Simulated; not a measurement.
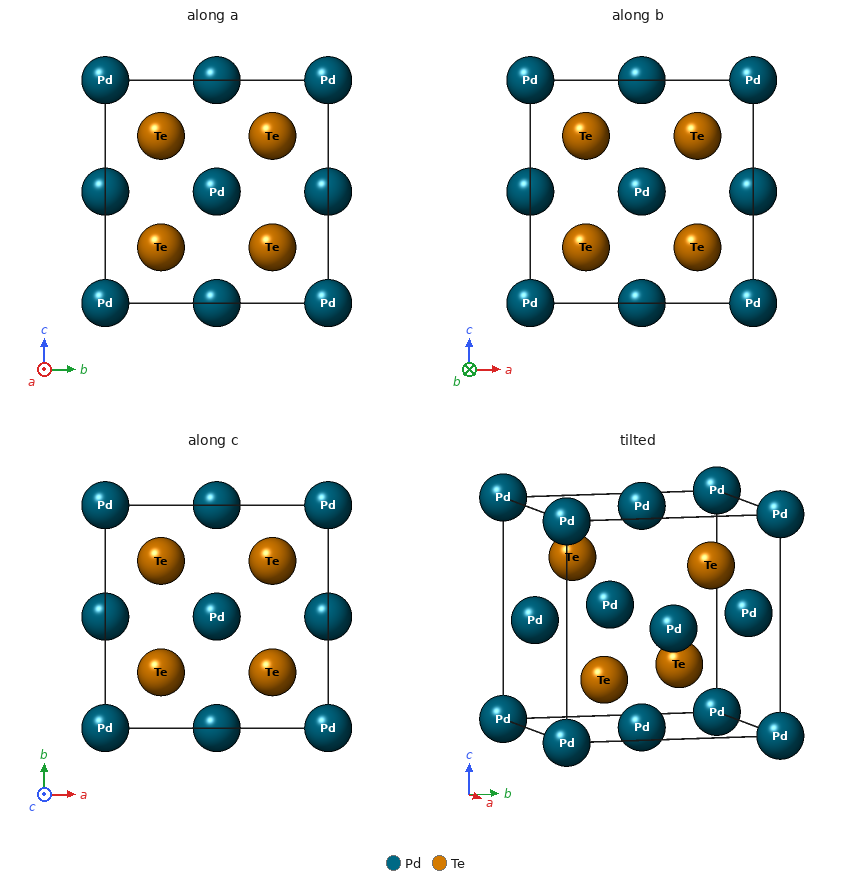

Spheres-only model, viewed along the a axis, along the b axis, along the c axis and slightly off an axis. The conventional unit cell is drawn as a box.

Lattice parameters: a = 6.051 Å, b = 6.051 Å, c = 6.051 Å, α = 90.00°, β = 90.00°, γ = 90.00°.

### Turn the picture into a table of Wyckoff sites.

Space group F-43m (No. 216).
| atom | site | x | y | z |
| --- | --- | --- | --- | --- |
| Pd | 4a | 0.0000 | 0.0000 | 0.0000 |
| Te | 4d | 0.2500 | 0.2500 | 0.7500 |

The initial geometry was a structure type filled with these elements by a generator (whether the compound takes this form wasn't checked). Earlier steps of the study may have refined or changed the cell and positions. It was run through an electronic-structure code as a DFT input.

Cost: the run behind this (2 atoms in its input) needed 11 s on one thread (processor not recorded). The program was a development build.
